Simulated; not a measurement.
**GaAs: a changed input and its effect**

System: GaAs (Pm-3m, 2 atoms in the cell).
Method of run 1: DFT PBEsol, spin-orbit coupling, plane waves, PAW.

Text and figures count atoms from 1; the logs count them from 0 in places.

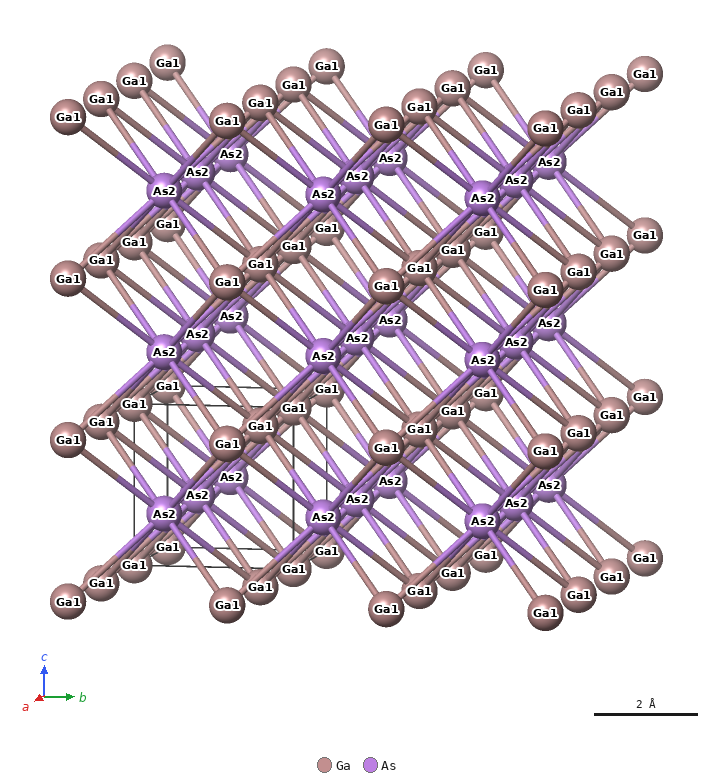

Fig. 1: The structure (ball-and-stick view of the cell of the calculation, repeated 3 × 3 × 3, seen slightly off an axis; atoms are numbered from 1 in the order of the input).

### Input file, run 1
```yaml
crystal:
  lattice:
    - [3.1765811811, 0.0, 0.0]
    - [0.0, 3.1765811811, 0.0]
    - [0.0, 0.0, 3.1765811811]
  atoms:
    - { symbol: Ga, position: [0.0, 0.0, 0.0] }
    - { symbol: As, position: [0.5, 0.5, 0.5] }
basis:
  ecutwfc: 420
kpoints:
  mp_grid: { grid: [6, 6, 6] }
hamiltonian:
  xc: pbesol
scf:
  occupations: { method: gaussian, width: 0.05 }
output:
  forces: true
  stress: true
  eigenvalues: true
magnetization:
  noncollinear: true
  spin_orbit: true
```

Command:
```bash
dft run input.yaml --threads 1 --pin off --max-ram 2560MiB --backend cpu --events-out ev --progress --plain --runs-dir out
```

Hardware: 1 thread of Intel Xeon @ 2.50GHz (Skylake/Cascade Lake), 189 GiB of memory available, shared host.

### Output, shortened to warnings, some set-up lines, iterations and results (run 1)
```
Basis set: ecut = 420 eV, 619 PW (Γ), exchange–correlation on 48×48×48 points (8 copies of the dense FFT grid, shifted against one another)
Symmetry: 48 space group operations + 48 with time reversal
k-points: 20 of 216
Initial density: superposition of atomic densities (chi_scale 0.1, normalization cell, long waves kept (reshape's long-wave potential 0.00 eV rms))
[...]
SCF iter   1: F=—  HF=-8556.078800 eV  |F-HF|=—  |Δ(HF+E_count)|=         —  Δρ=2.95e-2  dr2=2.58e-1  dr2_m=0.00e0 (ungated)  ethr=3.10e-3  |M|=0.00e0 ∫|m|=0.00e0 μB  …
SCF iter   2: F=—  HF=-8555.995626 eV  |F-HF|=—  |Δ(HF+E_count)|=   8.32e-2  Δρ=1.59e-2  dr2=5.61e-2  dr2_m=0.00e0 (ungated)  ethr=9.21e-4  |M|=0.00e0 ∫|m|=0.00e0 μB  …
SCF iter   3: F=—  HF=-8555.971878 eV  |F-HF|=—  |Δ(HF+E_count)|=   2.37e-2  Δρ=6.66e-3  dr2=5.36e-3  dr2_m=0.00e0 (ungated)  ethr=2.00e-4  |M|=0.00e0 ∫|m|=0.00e0 μB  …
SCF iter   4: F=—  HF=-8555.969736 eV  |F-HF|=—  |Δ(HF+E_count)|=   2.14e-3  Δρ=1.55e-3  dr2=3.65e-4  dr2_m=0.00e0 (ungated)  ethr=1.91e-5  |M|=0.00e0 ∫|m|=0.00e0 μB  …
SCF iter   5: F=—  HF=-8555.969676 eV  |F-HF|=—  |Δ(HF+E_count)|=   5.98e-5  Δρ=1.93e-4  dr2=6.44e-6  dr2_m=0.00e0 (ungated)  ethr=1.30e-6  |M|=0.00e0 ∫|m|=0.00e0 μB  …
SCF iter   6: F=—  HF=-8555.969680 eV  |F-HF|=—  |Δ(HF+E_count)|=   4.35e-6  Δρ=5.72e-5  dr2=6.73e-7  dr2_m=0.00e0 (ungated)  ethr=2.30e-8  |M|=0.00e0 ∫|m|=0.00e0 μB  …
SCF iter   7: F=-8555.969681 eV  HF=-8555.969681 eV  |F-HF|=6.89e-9  |Δ(HF+E_count)|=   9.11e-7  Δρ=5.60e-6  dr2=8.46e-9  dr2_m=0.00e0 (ungated)  ethr=3.57e-10  |M|=0.00e0 …
SCF 1 converged in 7 iterations: F = -8555.969681 eV  dr2 = 8.46e-9
SCF converged after 7 iterations
Magnetization: |M| = 0.0000 μB,  M = (+0.0000, +0.0000, +0.0000) μB
Absolute magnetization: 0.0000 μB (∫|m|)
  site 0: m = (+0.0000, +0.0000, +0.0000) μB, |m| = 0.0000 μB  (R = 1.13 Å)
  site 1: m = (+0.0000, +0.0000, +0.0000) μB, |m| = 0.0000 μB  (R = 1.13 Å)
Free energy (F): -8555.969681 eV
Harris-Foulkes:  -8555.969681 eV  (|F-HF|=6.89e-9)
Internal energy: -8555.967674 eV  (E = F + TS)
E sigma→0 (E₀):  -8555.968677 eV
Entropy (-TS):   -0.002007 eV (-1.004 meV/atom)
Fermi energy:    13.493625 eV
--- Per-component energies (eV) ---
  E_band       = -174.976797
  E_kinetic    = 221.807976
  E_local      = -2969.258977  (includes V_loc(G=0)·N_el)
  E_nonlocal   = -244.014540
  E_hartree    = 1565.802772
  E_xc         = -150.118726
  E_vxc        = -140.889779  (∫ρ·V_xc dr)
  E_paw        = -3739.407427  (= ΣΔE_a)
  E_vpaw       = -174.227850  (= ΣTr[D̂ρ^β])
  E_aug_tail   = -0.000085  (compensation charges beyond the density's cutoff)
  E_ewald      = -3242.614468
  E_core_change = 1.835800  (= ΣΔE_core)
  E_smearing   = -0.002007  (= −TS)
  E_closure    = 0.000000  (closes the sum)
  Σ components = -8555.969681   (vs F -8555.969681, Δ=0.00e0)
--- Forces (eV/Å), atoms counted from 1 ---
  atom   1  Ga     0.00000000    -0.00000000    -0.00000000
  atom   2  As     0.00000000     0.00000000     0.00000000
  max |Σ_I F_I| component: 2.10e-30 eV/Å
--- Stress (GPa, compression-positive) ---
       11.220069      -0.000000       0.000000
        0.000000      11.220069       0.000000
        0.000000       0.000000      11.220069
  P = ⅓ Tr σ = 11.2201 GPa (112.201 kbar)
```

For run 2 the input was changed thus:
```diff
-    - [3.1765811811, 0.0, 0.0]
-    - [0.0, 3.1765811811, 0.0]
-    - [0.0, 0.0, 3.1765811811]
+    - [3.2726505195, 0.0, 0.0]
+    - [0.0, 3.2726505195, 0.0]
+    - [0.0, 0.0, 3.2726505195]
```

What does this change do to the results?

With the same functional and potentials, run 2 lies 61.4 meV per atom lower. The pressure goes from 11.22 to 2.52 GPa. The volume per atom goes from 16.03 to 17.53 Å³. The number of SCF iterations is the same. The plane waves at Γ go from 619 to 691.

### Output, shortened to warnings, some set-up lines, iterations and results (run 2)
```
Basis set: ecut = 420 eV, 691 PW (Γ), exchange–correlation on 48×48×48 points (8 copies of the dense FFT grid, shifted against one another)
Symmetry: 48 space group operations + 48 with time reversal
k-points: 20 of 216
Initial density: superposition of atomic densities (chi_scale 0.1, normalization cell, long waves kept (reshape's long-wave potential 0.00 eV rms))
[...]
SCF iter   1: F=—  HF=-8556.205001 eV  |F-HF|=—  |Δ(HF+E_count)|=         —  Δρ=2.91e-2  dr2=2.94e-1  dr2_m=0.00e0 (ungated)  ethr=3.10e-3  |M|=0.00e0 ∫|m|=0.00e0 μB  …
SCF iter   2: F=—  HF=-8556.113705 eV  |F-HF|=—  |Δ(HF+E_count)|=   9.13e-2  Δρ=1.49e-2  dr2=4.40e-2  dr2_m=0.00e0 (ungated)  ethr=1.05e-3  |M|=0.00e0 ∫|m|=0.00e0 μB  …
SCF iter   3: F=—  HF=-8556.096440 eV  |F-HF|=—  |Δ(HF+E_count)|=   1.73e-2  Δρ=7.74e-3  dr2=9.07e-3  dr2_m=0.00e0 (ungated)  ethr=1.57e-4  |M|=0.00e0 ∫|m|=0.00e0 μB  …
SCF iter   4: F=—  HF=-8556.092452 eV  |F-HF|=—  |Δ(HF+E_count)|=   3.99e-3  Δρ=8.73e-4  dr2=1.84e-4  dr2_m=0.00e0 (ungated)  ethr=3.24e-5  |M|=0.00e0 ∫|m|=0.00e0 μB  …
SCF iter   5: F=—  HF=-8556.092382 eV  |F-HF|=—  |Δ(HF+E_count)|=   6.98e-5  Δρ=2.27e-4  dr2=1.01e-5  dr2_m=0.00e0 (ungated)  ethr=6.57e-7  |M|=0.00e0 ∫|m|=0.00e0 μB  …
SCF iter   6: F=—  HF=-8556.092399 eV  |F-HF|=—  |Δ(HF+E_count)|=   1.68e-5  Δρ=3.58e-5  dr2=2.70e-7  dr2_m=0.00e0 (ungated)  ethr=3.61e-8  |M|=0.00e0 ∫|m|=0.00e0 μB  …
SCF iter   7: F=-8556.092400 eV  HF=-8556.092400 eV  |F-HF|=1.96e-8  |Δ(HF+E_count)|=   3.18e-7  Δρ=6.08e-6  dr2=1.26e-8  dr2_m=0.00e0 (ungated)  ethr=3.57e-10  |M|=0.00e0 …
SCF 1 converged in 7 iterations: F = -8556.092400 eV  dr2 = 1.26e-8
SCF converged after 7 iterations
Magnetization: |M| = 0.0000 μB,  M = (+0.0000, +0.0000, +0.0000) μB
Absolute magnetization: 0.0000 μB (∫|m|)
  site 0: m = (+0.0000, +0.0000, +0.0000) μB, |m| = 0.0000 μB  (R = 1.17 Å)
  site 1: m = (+0.0000, +0.0000, +0.0000) μB, |m| = 0.0000 μB  (R = 1.17 Å)
Free energy (F): -8556.092400 eV
Harris-Foulkes:  -8556.092400 eV  (|F-HF|=1.96e-8)
Internal energy: -8556.090309 eV  (E = F + TS)
E sigma→0 (E₀):  -8556.091354 eV
Entropy (-TS):   -0.002091 eV (-1.045 meV/atom)
Fermi energy:    12.076036 eV
--- Per-component energies (eV) ---
  E_band       = -213.490400
  E_kinetic    = 219.100904
  E_local      = -3119.527866  (includes V_loc(G=0)·N_el)
  E_nonlocal   = -244.242085
  E_hartree    = 1622.256737
  E_xc         = -148.639374
  E_vxc        = -138.935615  (∫ρ·V_xc dr)
  E_paw        = -3739.447483  (= ΣΔE_a)
  E_vpaw       = -174.393664  (= ΣTr[D̂ρ^β])
  E_aug_tail   = -0.000098  (compensation charges beyond the density's cutoff)
  E_ewald      = -3147.426844
  E_core_change = 1.835800  (= ΣΔE_core)
  E_smearing   = -0.002091  (= −TS)
  E_closure    = -0.000000  (closes the sum)
  Σ components = -8556.092400   (vs F -8556.092400, Δ=0.00e0)
--- Forces (eV/Å), atoms counted from 1 ---
  atom   1  Ga     0.00000000    -0.00000000     0.00000000
  atom   2  As    -0.00000000     0.00000000     0.00000000
  max |Σ_I F_I| component: 5.26e-31 eV/Å
--- Stress (GPa, compression-positive) ---
        2.521848       0.000000       0.000000
        0.000000       2.521848       0.000000
       -0.000000       0.000000       2.521848
  P = ⅓ Tr σ = 2.5218 GPa (25.218 kbar)
```

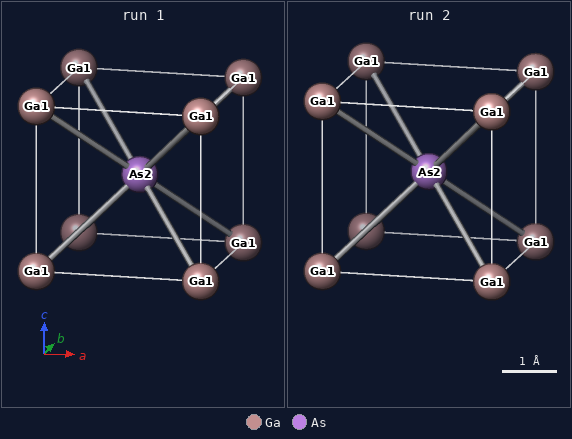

Fig. 2: The two input geometries at one scale (ball-and-stick view of the cell of the calculation, seen slightly off an axis). No atom moves by more than 0.005 Å relative to the cell. Cell: a = b = c 3.177 → 3.273 Å (+3.0 %). Volume +9.4 %. Among the contacts that change: Ga1–As2 2.751 → 2.834 Å.

### The two runs side by side

| quantity | run 1 | run 2 |
| --- | --- | --- |
| outcome | converged | converged |
| free energy per atom (eV) | −4277.9848 | −4278.0462 |
| energy per atom, smearing taken to zero (eV) | −4277.9843 | −4278.0457 |
| gap on the mesh (eV) | 0.00 | 0.00 |
| net moment of the cell (μB) | 0.00 | 0.00 |
| absolute moment of the cell (μB) | 0.00 | 0.00 |
| pressure (GPa) | 11.22 | 2.52 |
| volume per atom (Å³) | 16.03 | 17.53 |
| largest force (eV/Å) | 0.000 | 0.000 |
| SCF iterations | 7 | 7 |
| irreducible k-points | 20 | 20 |
| plane waves at Γ | 619 | 691 |
| wall time (shared host) | 17 s | 17 s |

For run 1: The cell is under a pressure of 11.2 GPa at this level, so it is not at its volume of zero pressure.
